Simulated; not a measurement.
## ThGeO$_{4}$: field-gradient calculation (part 1 of 2)

System: ThGeO$_{4}$ (12 atoms in the cell).
Method: DFT, PBE, dispersion d4, plane waves, PAW, Ueff = 3 eV on Th f, no spin polarisation.

Figures and captions count atoms from 1; the log counts them from 0 in places.

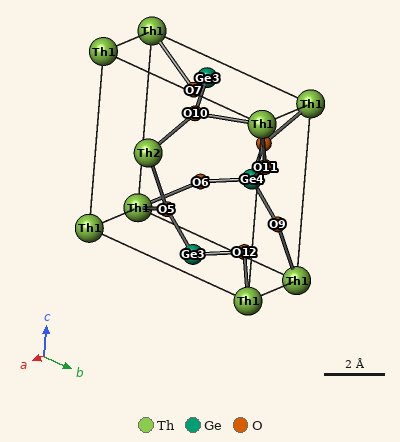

*The input geometry (ball-and-stick view of the cell of the calculation, seen slightly off an axis; atoms are numbered from 1 in the order of the input).*

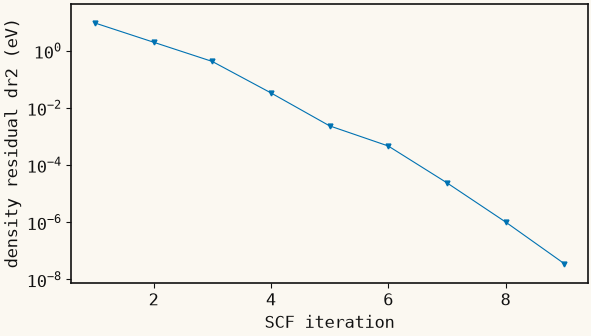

*Convergence of the self-consistent field: density residual dr2 against the SCF iteration.*

The residual falls at every step.

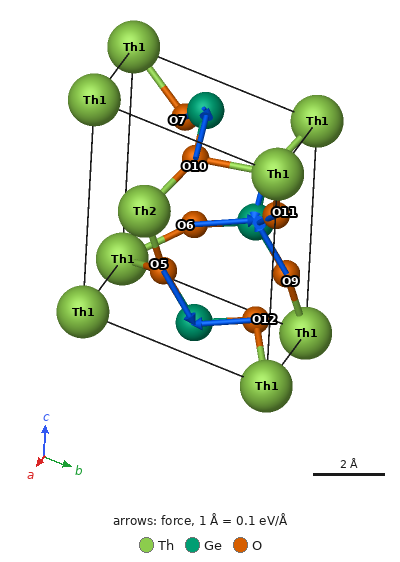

*Forces on the atoms as blue arrows (ball-and-stick view of the cell of the calculation, seen slightly off an axis; atoms are numbered from 1 in the order of the input).*

The largest act on all 8 O atoms (0.19 eV/Å). The geometry is not a stationary point of this energy.

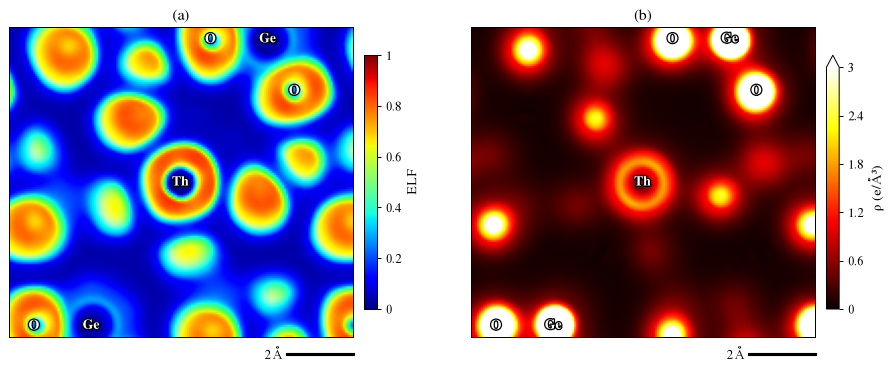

*(a) ELF; (b) valence charge density (pseudo) on the (111) plane of the conventional cell.*

The section cuts through Th, Ge and O sites. Ge–O (1.77 Å): the density is about 1.1 e/Å³ at the midpoint; the ELF is about 0.50 at the midpoint. The density dies away to nearly zero in the voids. The strong features right at Th lie inside the PAW spheres (semicore, d or f shells) and say nothing about bonding. In a PAW calculation such maps are meaningful between the atoms, not at the nuclei.

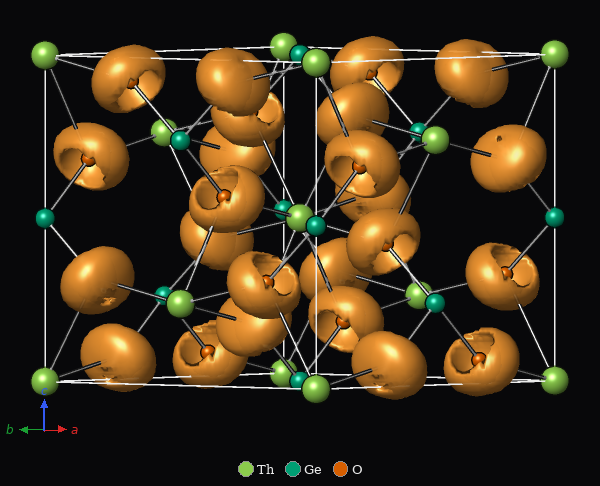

*Isosurface of the ELF at 0.8 (orange), seen at an oblique angle. Core shells and regions of very low density are left out. Sticks mark near contacts. The outline is the cell set on symmetry axes.*

Along the contacts the grid gives the following. Ge–O (1.77 Å): the ELF is about 0.50 at the midpoint. Th–O (2.34 Å): the ELF is about 0.30 at the midpoint.

The input that produced these results follows, with the program's output.

### Input file
```yaml
crystal:
  lattice:
    - [-3.615, 3.615, 3.2695]
    - [3.615, -3.615, 3.2695]
    - [3.615, 3.615, -3.2695]
  atoms:
    - { symbol: Th, position: [0.0, 0.0, 0.0] }
    - { symbol: Th, position: [0.75, 0.25, 0.5] }
    - { symbol: Ge, position: [0.5, 0.5, 0.0] }
    - { symbol: Ge, position: [0.25, 0.75, 0.5] }
    - { symbol: O, position: [0.5051433633, 0.3216785245, 0.1834648389] }
    - { symbol: O, position: [0.0716785245, 0.3882136856, 0.3165351611] }
    - { symbol: O, position: [0.1382136856, 0.3216785245, 0.8165351611] }
    - { symbol: O, position: [0.0716785245, 0.7551433633, 0.6834648389] }
    - { symbol: O, position: [0.2448566367, 0.9283214755, 0.3165351611] }
    - { symbol: O, position: [0.6783214755, 0.4948566367, 0.8165351611] }
    - { symbol: O, position: [0.6117863144, 0.9283214755, 0.6834648389] }
    - { symbol: O, position: [0.6783214755, 0.8617863144, 0.1834648389] }
kpoints:
  mp_grid: { grid: [5, 5, 5] }
scf:
  occupations: { method: fermi_dirac, width: 0.02 }
hamiltonian:
  xc: pbe
  pseudopotentials: { kind: paw }
  hubbard: { sites: [{ species: Th, l: f, u_eff: 3.0 }], double_counting: fll }
  dispersion: d4
output:
  forces: true
  stress: true
  populations: true
  efg:
    quadrupole_moments_barn: { Ge: -0.196, O: -0.02558 }
    contact_densities: true
  write_density: true
  write_potential: true
  elf: true
  volumetric_format: npy
basis:
  xc_grid: 1
```

Launched with:
```bash
dft run input.yaml --threads 1 --pin off --max-ram 3072MiB --backend cpu --events-out ev --progress --plain --runs-dir out
```

### Output
```
Th: projections on atomic orbitals take those of the free atom [Xe 4f14 5d10] 5f0 6s2 6p6 6d2 7s2, of charge +0.00 (hamiltonian.pseudopotentials.projection_atoms); the dataset's partial waves leave at most 9.8e-5 of an orbital's norm unspanned inside its sphere
Ge: projections on atomic orbitals take those of the free atom [Ar] 3d10 4s2 4p2, of charge +0.00 (hamiltonian.pseudopotentials.projection_atoms); the dataset's partial waves leave at most 1.2e-6 of an orbital's norm unspanned inside its sphere
O: projections on atomic orbitals take those of the free atom [He] 2s2 2p4, of charge +0.00 (hamiltonian.pseudopotentials.projection_atoms); the dataset's partial waves leave at most 1.9e-8 of an orbital's norm unspanned inside its sphere
Th: output.efg is read without spin–orbit coupling, which moves field gradients at and beside such atoms by some per cent and up to a factor of two; PAW files take it under magnetization.noncollinear and magnetization.spin_orbit
Engine: dft, x86_64-unknown-linux-gnu
Pseudopotentials: kind: paw
Pseudopotential: Th, paw, valence charge 12, recommended cutoff 420 eV (normal), Th.paw
Pseudopotential: Ge, paw, valence charge 14, recommended cutoff 420 eV (normal), Ge.paw
Pseudopotential: O, paw, valence charge 6, recommended cutoff 420 eV (normal), O.paw
Functional definition: PBE
  parameter kappa = 0.804
  parameter beta = 0.06672455060314922
  exchange = pbe_x(kappa = kappa, mu = beta*pi^2/3)
  correlation = pbe_c(beta = beta)
Crystal: 12 atoms, lattice volume = 170.906 Å³
Basis set: ecut = 420 eV, 3291 PW (Γ)
Bands: 62, of which v1, the nominal top of the filled ones, is band 50 counted from 1 (49 counted from 0)
Symmetry: 16 space group operations
Space group: I41/amd (ITA 141), of the structure as read, at distance tolerance 5.5e-5 Å
k-points: 18 of 125
Non-local potential: Th, projectors of the file, l = 0: 3, l = 1: 2, l = 2: 2, l = 3: 3
Non-local potential: Ge, projectors of the file, l = 0: 2, l = 1: 2, l = 2: 3, l = 3: 1
Non-local potential: O, projectors of the file, l = 0: 2, l = 1: 2, l = 2: 1
PAW form: soft (Blöchl's): semilocal exchange-correlation on the pseudo side does not see the compensation charge
PAW one-centre angular grid: Th, 590 points (default); XC on 64 Gauss nodes
PAW one-centre angular grid: Ge, 590 points (default); XC on 64 Gauss nodes
PAW one-centre angular grid: O, 110 points (default); XC on 64 Gauss nodes
Initial density: superposition of atomic densities (chi_scale 0.1, normalization cell, long waves of neutral atoms under a Hubbard term (reshape's long-wave potential 0.01 eV rms, cloud 2.72 Å wide))
Initial wavefunctions: pseudopotential atomic-orbital guess
Functional: x = pbe(κ = 0.804, μ = 0.2195149727645171), c = pbe(β = 0.06672455060314922)
SCF iter   1: F=—  HF=-39613.700643 eV  |F-HF|=—  |Δ(HF+E_count)|=         —  Δρ=7.03e-2  dr2=9.47e0  ethr=3.10e-3  ⟨swp⟩=5.9  Hψ=4207  notcnv=0
preconditioner: auto → Resta (q_TF=auto, 2.495 Å⁻¹)  ε∞=3.9  [insulator: Δε(μ)=4.690 eV  Ē_g=16.386 eV  σ=0.020 eV  W_gap=1.00  n_scr=46 (ndim 8)  ℏωp=27.8 eV  f_vac=0.000  D(μ)=0.00/eV (n_scr^D=0)  ε∞_Penn≈3.9]
SCF iter   2: F=—  HF=-39611.686859 eV  |F-HF|=—  |Δ(HF+E_count)|=    2.01e0  Δρ=3.62e-2  dr2=2.01e0  ethr=3.10e-3  ⟨swp⟩=3.0  Hψ=2134  notcnv=0  defer=108
SCF iter   3: F=—  HF=-39611.411623 eV  |F-HF|=—  |Δ(HF+E_count)|=   2.75e-1  Δρ=1.41e-2  dr2=4.27e-1  ethr=2.01e-3  ⟨swp⟩=4.8  Hψ=2588  notcnv=0  defer=108
SCF iter   4: F=—  HF=-39611.365388 eV  |F-HF|=—  |Δ(HF+E_count)|=   4.62e-2  Δρ=3.76e-3  dr2=3.39e-2  ethr=4.27e-4  ⟨swp⟩=3.9  Hψ=1776  notcnv=0  defer=108
SCF iter   5: F=—  HF=-39611.381764 eV  |F-HF|=—  |Δ(HF+E_count)|=   1.64e-2  Δρ=1.28e-3  dr2=2.38e-3  ethr=3.39e-5  ⟨swp⟩=3.6  Hψ=2078  notcnv=0  defer=111
SCF iter   6: F=—  HF=-39611.381585 eV  |F-HF|=—  |Δ(HF+E_count)|=   1.79e-4  Δρ=5.24e-4  dr2=4.70e-4  ethr=2.38e-6  ⟨swp⟩=2.0  Hψ=1929  notcnv=0  defer=111
SCF iter   7: F=—  HF=-39611.382355 eV  |F-HF|=—  |Δ(HF+E_count)|=   7.70e-4  Δρ=1.14e-4  dr2=2.42e-5  ethr=4.70e-7  ⟨swp⟩=2.0  Hψ=1819  notcnv=0  defer=111
SCF iter   8: F=—  HF=-39611.382527 eV  |F-HF|=—  |Δ(HF+E_count)|=   1.72e-4  Δρ=2.32e-5  dr2=1.03e-6  ethr=2.42e-8  ⟨swp⟩=2.0  Hψ=1965  notcnv=0  defer=111
SCF iter   9: F=-39611.382529 eV  HF=-39611.382529 eV  |F-HF|=5.48e-8  |Δ(HF+E_count)|=   2.27e-6  Δρ=4.10e-6  dr2=3.59e-8  ethr=1.00e-10  ⟨swp⟩=18.8  Hψ=10400  notcnv=0
SCF 1 converged in 9 iterations: F = -39611.382529 eV  dr2 = 3.59e-8
  greatest PAW one-centre occupation: 0.999 electrons in one spin orbital (limit 2), on the Ge atom at site 3 (counted from 0), in its partial waves of l = 2
SCF converged after 9 iterations
Free energy (F): -39611.382529 eV
Harris-Foulkes:  -39611.382529 eV  (|F-HF|=5.48e-8)
Internal energy: -39611.382529 eV  (E = F + TS)
E sigma→0 (E₀):  -39611.382529 eV
Fermi energy:    9.981910 eV
--- Per-component energies (eV) ---
  E_band       = -371.322600
  E_kinetic    = 2087.472595
  E_local      = -9134.477826  (includes V_loc(G=0)·N_el)
  E_nonlocal   = 1546.036712
  E_hartree    = 3696.336380
  E_xc         = -1523.820723
  E_vxc        = -1243.218630  (∫ρ·V_xc dr)
  E_hubbard    = 1.571798  (on-site DFT+U / exact-exchange correction)
  E_vhub       = 1.501584  (the Hubbard potential's part of the band-sum identity)
  E_paw        = -29410.951738  (= ΣΔE_a)
  E_vpaw       = -1021.332825  (= ΣTr[D̂ρ^β])
  E_aug_tail   = 0.019782  (compensation charges beyond the density's cutoff)
  E_ewald      = -6870.610373
  E_disp       = -2.959136  (pairwise vdW)
  E_smearing   = -0.000000  (= −TS)
  E_closure    = 0.000000  (closes the sum)
  Σ components = -39611.382529   (vs F -39611.382529, Δ=0.00e0)
--- Forces (eV/Å), atoms counted from 1 ---
  atom   1  Th     0.00000000     0.00000000     0.00000000
  atom   2  Th     0.00000000     0.00000000     0.00000000
  atom   3  Ge     0.00000000     0.00000000     0.00000000
  atom   4  Ge    -0.00000000     0.00000000     0.00000000
  atom   5  O      0.00000000    -0.14512998     0.11872185
  atom   6  O      0.14512998     0.00000000     0.11872185
  atom   7  O      0.00000000     0.14512998     0.11872185
  atom   8  O     -0.14512998    -0.00000000     0.11872185
  atom   9  O     -0.00000000     0.14512998    -0.11872185
  atom  10  O      0.14512998     0.00000000    -0.11872185
  atom  11  O      0.00000000    -0.14512998    -0.11872185
  atom  12  O     -0.14512998    -0.00000000    -0.11872185
  max |Σ_I F_I| component: 2.78e-17 eV/Å
--- Stress (GPa, compression-positive) ---
        3.487367       0.000000       0.000000
        0.000000       3.487367       0.000000
       -0.000000       0.000000       4.294828
  P = ⅓ Tr σ = 3.7565 GPa (37.565 kbar)
```

The run behind this (12 atoms in its input) took 33 s on one thread (processor not recorded). The program was a development build.
